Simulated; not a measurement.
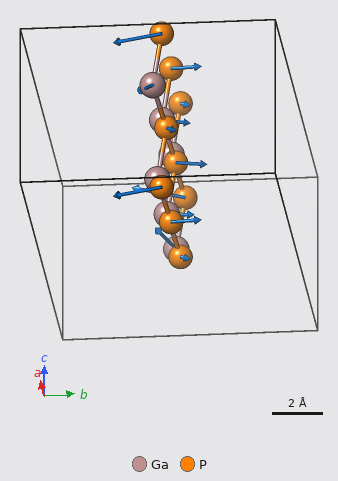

This is a relaxation of a wire of composition GaP. The starting structure is drawn; blue arrows show the displacements (the part carried along by the change of the cell is left out), at their true length.

The picture is a ball-and-stick view of the cell of the calculation, with the vacuum cut short, seen from a free direction.

Case: armchair ribbon, 6 formula units a period.

Theory: DFT PBEsol, scalar-relativistic, plane waves, PAW.

Input
```yaml
crystal:
  lattice:
    - [18.6, 0.0, 0.0]
    - [0.0, 9.7, 0.0]
    - [0.0, 0.0, 6.6823350955]
  atoms:
    - { symbol: Ga, position: [0.6555664503, 0.4812569229, 0.3333333333] }
    - { symbol: Ga, position: [0.7592774171, 0.4812569229, 0.8333333333] }
    - { symbol: Ga, position: [0.4481445166, 0.4812569229, 0.3333333333] }
    - { symbol: Ga, position: [0.5518554834, 0.4812569229, 0.8333333333] }
    - { symbol: Ga, position: [0.2407225829, 0.4812569229, 0.3333333333] }
    - { symbol: Ga, position: [0.3444335497, 0.4812569229, 0.8333333333] }
    - { symbol: P, position: [0.7592774171, 0.5187430771, 0.1666666667] }
    - { symbol: P, position: [0.5518554834, 0.5187430771, 0.1666666667] }
    - { symbol: P, position: [0.6555664503, 0.5187430771, 0.6666666667] }
    - { symbol: P, position: [0.3444335497, 0.5187430771, 0.1666666667] }
    - { symbol: P, position: [0.4481445166, 0.5187430771, 0.6666666667] }
    - { symbol: P, position: [0.2407225829, 0.5187430771, 0.6666666667] }
basis:
  ecutwfc: 420
kpoints:
  mp_grid: { grid: [1, 1, 5] }
hamiltonian:
  xc: pbesol
scf:
  occupations: { method: gaussian, width: 0.05 }
output:
  forces: true
  stress: true
  eigenvalues: true
  populations: true
  write_density: true
  write_potential: true
  elf: true
  volumetric_format: npy
relax:
  adjacent_minimum: "off"
  f_tol: 0.02
  max_steps: 45
  cell: { fix: [a, b, alpha, beta, gamma], stress_tol: 0.03 }
```

Command:
```bash
dft run input.yaml --threads 4 --pin off --max-ram 11264MiB --backend cpu --events-out ev --progress --plain --runs-dir out
```

> Atoms of which element are displaced furthest, and by how much?

Phosphorus: up to 2.35 Å, against 1.74 Å for gallium.

> What did the optimiser do to the structure, and how much energy did it gain?

The largest moves relative to the centre of the atoms, 2.35 Å, are those of P7 and P12. By element the largest moves are P 2.35 Å, Ga 1.74 Å. Along the periodic axis the drawn cell goes c 6.682 → 6.367 Å (−4.7 %). Near-neighbour distances that change, for instance: Ga2–P7 2.257 → 2.159 Å, Ga1–P8 2.257 → 2.335 Å, Ga1–P9 2.257 → 2.321 Å, Ga3–P10 2.257 → 2.312 Å. Among the angles between lasting bonds that change: P7–Ga2–P9 117.5° → 165.1°, Ga1–P7–Ga2 117.5° → 80.4°, Ga2–P9–Ga4 117.5° → 87.3°. Over 20 accepted moves (21 points after the start) the energy falls by 3.117 eV per cell of the calculation. Largest force component: 1.2 eV/Å at the start, 0.0042 eV/Å at the end. At 1 point the geometry stayed and the basis and grid were re-selected for the new cell (energy shift of 2.2 meV per cell of the calculation at most each time).

Cost: the PBEsol cell relaxation behind this (12 atoms in its input) took 3.2 min on 4 threads of Arm Neoverse V2, with a peak memory of 1.5 GiB. The host was shared, and the program was a development build.
